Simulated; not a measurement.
**Two runs on CO**

System: CO (P6₃mc, 4 atoms in the cell).
Method of run A: DFT, PBE, plane waves, PAW, no spin polarisation.

The structure was made by swapping elements on the sites of another compound; it need not be a known phase. Text and figures count atoms from 1; the logs count them from 0 in places.

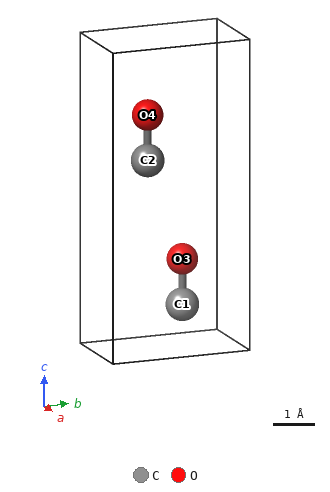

Figure 1. The starting structure (ball-and-stick view of the cell of the calculation, seen slightly off an axis; atoms are numbered from 1 in the order of the input).

Input file, run A:
```yaml
crystal:
  lattice:
    - [4.46909976, 0.0, 0.0]
    - [-2.23454988, 3.8703539242, 0.0]
    - [0.0, 0.0, 7.7641299121]
  atoms:
    - { symbol: C, position: [0.3333333333, 0.6666666667, 0.1179608376] }
    - { symbol: C, position: [0.6666666667, 0.3333333333, 0.6179608376] }
    - { symbol: O, position: [0.3333333333, 0.6666666667, 0.2641391624] }
    - { symbol: O, position: [0.6666666667, 0.3333333333, 0.7641391624] }
basis:
  ecutwfc: 420
kpoints:
  mp_grid: { grid: [6, 6, 4], shift: [0.5, 0.5, 0.5] }
hamiltonian:
  xc: pbe
scf:
  occupations: { method: gaussian, width: 0.02 }
output:
  forces: true
  eigenvalues: true
  stress: true
relax:
  adjacent_minimum: "off"
  f_tol: 0.01
  max_steps: 80
  cell: { stress_tol: 0.05 }
```

Command:
```bash
dft run input.yaml --threads 1 --pin off --max-ram 2560MiB --backend cpu --events-out ev --progress --plain --runs-dir out
```

Hardware: 1 thread of Arm Neoverse V1, 112 GiB of memory available, shared host.

Output, shortened to warnings, some set-up lines, iterations and results (run A):
```
Warning: crystal.symmetry: narrowed to the stabiliser of the k-point mesh — unitary ops 12 → 4; excluded 8 operations that carry a point of the 6×6×4 mesh (shift [0.5, 0.5, 0.5]) off the mesh (the run samples exactly the mesh kpoints.mp_grid names, as under crystal.symmetry.detect: false, and its converged state has the mesh's symmetry, not the crystal's; ε∞, the Born charges and the force …
Basis set: ecut = 420 eV, 2623 PW (Γ), exchange–correlation on 60×60×108 points (8 copies of the dense FFT grid, shifted against one another)
Symmetry: 4 space group operations
k-points: 24 of 144 (time reversal used)
Initial density: superposition of atomic densities (neutral atoms: chi_scale 0, normalization atom), corrected by the library's trained network
[...]
SCF iter   1: F=—  HF=-1633.252604 eV  |F-HF|=—  |Δ(HF+E_count)|=         —  Δρ=6.97e-3  dr2=5.12e-2  ethr=1.77e-3  ⟨swp⟩=5.2  Hψ=1861  notcnv=0
SCF iter   2: F=—  HF=-1633.251530 eV  |F-HF|=—  |Δ(HF+E_count)|=   1.07e-3  Δρ=3.76e-3  dr2=1.52e-2  ethr=2.56e-4  ⟨swp⟩=2.0  Hψ=864  notcnv=0
SCF iter   3: F=—  HF=-1633.249806 eV  |F-HF|=—  |Δ(HF+E_count)|=   1.72e-3  Δρ=1.19e-3  dr2=1.32e-3  ethr=7.59e-5  ⟨swp⟩=3.0  Hψ=672  notcnv=0
SCF iter   4: F=—  HF=-1633.251174 eV  |F-HF|=—  |Δ(HF+E_count)|=   1.37e-3  Δρ=1.67e-4  dr2=3.68e-5  ethr=6.59e-6  ⟨swp⟩=3.0  Hψ=610  notcnv=0
SCF iter   5: F=—  HF=-1633.251168 eV  |F-HF|=—  |Δ(HF+E_count)|=   6.56e-6  Δρ=4.68e-5  dr2=4.00e-6  ethr=1.84e-7  ⟨swp⟩=3.0  Hψ=543  notcnv=0
[... 7 lines ...]
SCF iter   4: F=—  HF=-1633.251171 eV  |F-HF|=—  |Δ(HF+E_count)|=   1.14e-9  Δρ=5.70e-7  dr2=1.38e-10  ethr=3.70e-12  ⟨swp⟩=2.2  Hψ=488  notcnv=0
SCF iter   5: F=—  HF=-1633.251171 eV  |F-HF|=—  |Δ(HF+E_count)|=  5.37e-11  Δρ=3.01e-7  dr2=4.56e-11  ethr=1.00e-12  ⟨swp⟩=4.0  Hψ=1104  notcnv=0
SCF iter   6: F=-1633.251171 eV  HF=-1633.251171 eV  |F-HF|=2.27e-13  |Δ(HF+E_count)|=  2.25e-11  Δρ=1.81e-8  dr2=3.88e-13  ethr=1.00e-12  ⟨swp⟩=4.0  Hψ=1152  notcnv=0
SCF 2 converged in 6 iterations: F = -1633.251171 eV  dr2 = 3.88e-13
relax step   2: F+E_penalty+E_count = -1633.25117144 eV  Δ(F+E_penalty+E_count) = -2.566e-9 eV  max|allowed force component| = 7.751e-3 eV/Å  Δτ_max = 0.0000 Å  P = +0.023 …
basis re-selected at this cell: Δ(F+E_penalty+E_count) = -2.566e-9 eV, ΔP = -0.000 GPa vs the last step (what re-selecting the basis moved, of the pressure what is left beyond the Pulay correction that the steps carried, after the strain that the cell walked since its last selection, with what the …
SCF converged after 6 iterations
Free energy (F): -1633.251171 eV
Harris-Foulkes:  -1633.251171 eV  (|F-HF|=2.27e-13)
Internal energy: -1633.251171 eV  (E = F + TS)
E sigma→0 (E₀):  -1633.251171 eV
Fermi energy:    -2.714425 eV
--- Per-component energies (eV) ---
  E_band       = -243.454977
  E_kinetic    = 506.193816
  E_local      = -1792.153211  (includes V_loc(G=0)·N_el)
  E_nonlocal   = 155.683811
  E_hartree    = 632.114183
  E_xc         = -234.382825
  E_vxc        = -294.257742  (∫ρ·V_xc dr)
  E_paw        = -513.302326  (= ΣΔE_a)
  E_vpaw       = -83.154926  (= ΣTr[D̂ρ^β])
  E_aug_tail   = 0.004920  (compensation charges beyond the density's cutoff)
  E_ewald      = -387.409539
  E_smearing   = -0.000000  (= −TS)
  E_closure    = 0.000000  (closes the sum)
  Σ components = -1633.251171   (vs F -1633.251171, Δ=0.00e0)
--- Forces (eV/Å), atoms counted from 1 ---
  atom   1  C     -0.00000220     0.00000127    -0.00775089
  atom   2  C      0.00000220    -0.00000127    -0.00775089
  atom   3  O     -0.00000155     0.00000089     0.00775076
  atom   4  O      0.00000155    -0.00000089     0.00775076
  max |Σ_I F_I| component: 2.68e-7 eV/Å
--- Stress (GPa, compression-positive) ---
        0.036053      -0.002181       0.000000
       -0.002181       0.033535       0.000000
        0.000000       0.000000      -0.000822
  P = ⅓ Tr σ = 0.0229 GPa (0.229 kbar)
--- Relaxed structure (1 steps of the walk, 1 accepted, 1 SCFs on fresh bases) ---
  F+E_penalty+E_count = -1633.25117144 eV   max|allowed force component| = 7.751e-3 eV/Å   (the final SCF, on the basis selected at the relaxed cell)
  cell:  # Å, volume = 134.2961 Å³
    - [4.469099759995994, 0.0, 0.0]
    - [-2.234549879997997, 3.8703539242034686, 0.0]
    - [0.0, 0.0, 7.7641299121]
  atoms:
    - { symbol: C, position: [0.33333333333333337, 0.6666666666666667, 0.11796083759999998] }
    - { symbol: C, position: [0.6666666666666667, 0.33333333333333337, 0.6179608376] }
[...]
```

Run B used a changed input.

The two runs side by side:

| quantity | run A | run B |
| --- | --- | --- |
| outcome | converged | converged |
| free energy per atom (eV) | −408.3128 | −408.3128 |
| gap on the mesh (eV) | 6.38 | 6.33 |
| pressure (GPa) | 0.02 | 0.02 |
| largest force (eV/Å) | 0.008 | 0.008 |
| SCF iterations | 13 | 12 |
| irreducible k-points | 24 | 21 |
| wall time (shared host) | 14 s | 10 s |

What was changed in the input?

The change (lines with − go, lines with + come):
```diff
-  mp_grid: { grid: [6, 6, 4], shift: [0.5, 0.5, 0.5] }
+  mp_grid: { grid: [6, 6, 4] }
```

The free energy of run B is 0.02 meV per atom lower, which measures how much it depends on this numerical setting. The gap on the mesh goes from 6.38 to 6.33 eV. The SCF takes 12 iterations over all geometry steps against 13. The irreducible k-points go from 24 to 21.

Output, shortened to warnings, some set-up lines, iterations and results (run B):
```
Basis set: ecut = 420 eV, 2623 PW (Γ), exchange–correlation on 60×60×108 points (8 copies of the dense FFT grid, shifted against one another)
Symmetry: 12 space group operations
k-points: 21 of 144 (time reversal used)
Initial density: superposition of atomic densities (neutral atoms: chi_scale 0, normalization atom), corrected by the library's trained network
[...]
SCF iter   1: F=—  HF=-1633.252713 eV  |F-HF|=—  |Δ(HF+E_count)|=         —  Δρ=6.97e-3  dr2=5.12e-2  ethr=1.77e-3  ⟨swp⟩=5.3  Hψ=1641  notcnv=0
SCF iter   2: F=—  HF=-1633.251627 eV  |F-HF|=—  |Δ(HF+E_count)|=   1.09e-3  Δρ=3.76e-3  dr2=1.52e-2  ethr=2.56e-4  ⟨swp⟩=2.0  Hψ=756  notcnv=0
SCF iter   3: F=—  HF=-1633.249892 eV  |F-HF|=—  |Δ(HF+E_count)|=   1.74e-3  Δρ=1.19e-3  dr2=1.32e-3  ethr=7.61e-5  ⟨swp⟩=3.0  Hψ=588  notcnv=0
SCF iter   4: F=—  HF=-1633.251261 eV  |F-HF|=—  |Δ(HF+E_count)|=   1.37e-3  Δρ=1.67e-4  dr2=3.68e-5  ethr=6.59e-6  ⟨swp⟩=3.0  Hψ=524  notcnv=0
SCF iter   5: F=—  HF=-1633.251254 eV  |F-HF|=—  |Δ(HF+E_count)|=   6.73e-6  Δρ=4.69e-5  dr2=3.99e-6  ethr=1.84e-7  ⟨swp⟩=2.9  Hψ=467  notcnv=0
[... 6 lines ...]
SCF iter   3: F=—  HF=-1633.251258 eV  |F-HF|=—  |Δ(HF+E_count)|=  2.87e-10  Δρ=8.67e-7  dr2=6.80e-10  ethr=1.68e-11  ⟨swp⟩=2.0  Hψ=499  notcnv=0
SCF iter   4: F=—  HF=-1633.251258 eV  |F-HF|=—  |Δ(HF+E_count)|=   1.06e-9  Δρ=5.03e-7  dr2=1.02e-10  ethr=3.40e-12  ⟨swp⟩=2.3  Hψ=434  notcnv=0
SCF iter   5: F=-1633.251258 eV  HF=-1633.251258 eV  |F-HF|=1.64e-11  |Δ(HF+E_count)|=  5.80e-11  Δρ=2.67e-7  dr2=3.45e-11  ethr=1.00e-12  ⟨swp⟩=4.0  Hψ=966  notcnv=0
SCF 2 converged in 5 iterations: F = -1633.251258 eV  dr2 = 3.45e-11
relax step   2: F+E_penalty+E_count = -1633.25125764 eV  Δ(F+E_penalty+E_count) = -2.652e-9 eV  max|allowed force component| = 7.901e-3 eV/Å  Δτ_max = 0.0000 Å  P = +0.021 …
basis re-selected at this cell: Δ(F+E_penalty+E_count) = -2.652e-9 eV, ΔP = -0.000 GPa vs the last step (what re-selecting the basis moved, of the pressure what is left beyond the Pulay correction that the steps carried, after the strain that the cell walked since its last selection, with what the …
SCF converged after 5 iterations
Free energy (F): -1633.251258 eV
Harris-Foulkes:  -1633.251258 eV  (|F-HF|=1.64e-11)
Internal energy: -1633.251258 eV  (E = F + TS)
E sigma→0 (E₀):  -1633.251258 eV
Fermi energy:    -2.726276 eV
--- Per-component energies (eV) ---
  E_band       = -243.454889
  E_kinetic    = 506.192223
  E_local      = -1792.153268  (includes V_loc(G=0)·N_el)
  E_nonlocal   = 155.685363
  E_hartree    = 632.114193
  E_xc         = -234.382398
  E_vxc        = -294.257192  (∫ρ·V_xc dr)
  E_paw        = -513.302752  (= ΣΔE_a)
  E_vpaw       = -83.155360  (= ΣTr[D̂ρ^β])
  E_aug_tail   = 0.004920  (compensation charges beyond the density's cutoff)
  E_ewald      = -387.409539
  E_smearing   = -0.000000  (= −TS)
  E_closure    = -0.000000  (closes the sum)
  Σ components = -1633.251258   (vs F -1633.251258, Δ=0.00e0)
--- Forces (eV/Å), atoms counted from 1 ---
  atom   1  C     -0.00000000     0.00000000    -0.00790145
  atom   2  C     -0.00000000    -0.00000000    -0.00790145
  atom   3  O      0.00000000     0.00000000     0.00790122
  atom   4  O     -0.00000000    -0.00000000     0.00790122
  max |Σ_I F_I| component: 4.51e-7 eV/Å
--- Stress (GPa, compression-positive) ---
        0.031817      -0.000000       0.000000
        0.000000       0.031817       0.000000
        0.000000       0.000000      -0.000201
  P = ⅓ Tr σ = 0.0211 GPa (0.211 kbar)
--- Relaxed structure (1 steps of the walk, 1 accepted, 1 SCFs on fresh bases) ---
  F+E_penalty+E_count = -1633.25125764 eV   max|allowed force component| = 7.901e-3 eV/Å   (the final SCF, on the basis selected at the relaxed cell)
  cell:  # Å, volume = 134.2961 Å³
    - [4.469099759995994, 0.0, 0.0]
    - [-2.234549879997997, 3.8703539242034686, 0.0]
    - [0.0, 0.0, 7.7641299121]
  atoms:
    - { symbol: C, position: [0.33333333333333337, 0.6666666666666667, 0.11796083759999998] }
    - { symbol: C, position: [0.6666666666666667, 0.33333333333333337, 0.6179608376] }
[...]
```

For run A: Warnings: the k-point mesh lowers the symmetry that the run can use.
